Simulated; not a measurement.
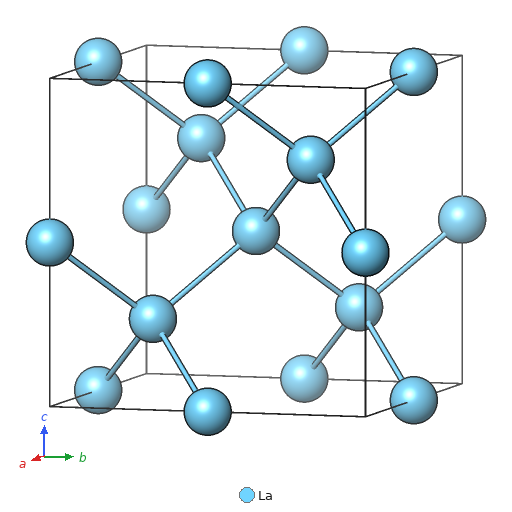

System: La, space group Fd-3m (No. 227). The picture shows the conventional cell.

Structure:
```yaml
crystal:
  lattice:
    - [0.00000, 3.34351, 3.34351]
    - [3.34351, 0.00000, 3.34351]
    - [3.34351, 3.34351, 0.00000]
  atoms:
    - { symbol: La, position: [0.12500, 0.12500, 0.12500] }
    - { symbol: La, position: [0.87500, 0.87500, 0.87500] }
```

One of the inputs:
```
crystal:
  lattice:
    - [0.0, 3.298319014, 3.298319014]
    - [3.298319014, 0.0, 3.298319014]
    - [3.298319014, 3.298319014, 0.0]
  atoms:
    - { symbol: La, position: [0.125, 0.125, 0.125] }
    - { symbol: La, position: [0.875, 0.875, 0.875] }
hamiltonian:
  xc: pbe
  pseudopotentials:
    kind: paw
    paw:
      La: "pseudopotentials/La.paw"
basis:
  ecutwfc: 420
  fft_grid_basis: typed
kpoints:
  mp_grid: { grid: [13, 13, 13], shift: [0, 0, 0] }
magnetization:
  spin_polarized: false
scf:
  occupations: { method: fermi_dirac, width: 0.1 }
output:
  stress: true
```

How it was computed, with an electronic-structure code: plane-wave DFT, scalar-relativistic PAW made under PBE with cores redone for the functional, no dispersion; the given relaxed cell is scaled uniformly, energy at zero smearing counts from the unscaled cell, pressure at the given Fermi-Dirac smearing is positive in compression. Level: PBE, no spin polarisation.

```
       setting     value
   wave cutoff    420 eV
smearing width    0.1 eV
        k mesh  13×13×13
```

V(given) is 37.38 Å³/atom; the printed pressures vanish at a volume slightly off the minimum of the energy fit, as a finite basis (Pulay stress) and smearing make them.

Describe the result: the energy change per atom and pressure against V/V(given). The V/V(given) takes the values 0.88, 0.92, 0.96, 1.00, 1.04, 1.08, 1.12.

A third-order Birch–Murnaghan fit gives V0 = 37.20 Å³/atom, B0 = 44 GPa and B′ = 6.1. The energy change per atom is 91.72 meV at V/V(given) 0.88 and 60.52 meV at 1.12; the lowest computed point is at V/V(given) 1.00 (0.00 meV), in a single well. The pressure falls from 7.94 GPa at V/V(given) 0.88 to −3.23 GPa at 1.12, and changes sign near 1.00.

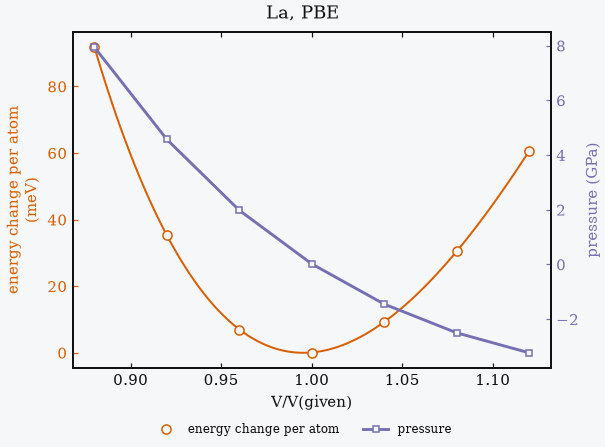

Run times: 7 timed runs behind this (PBE equation of state; inputs of 2 atoms) needed 13 to 20 s of wall time each (median 16 s), on one thread (processor not recorded). The program was a development build.
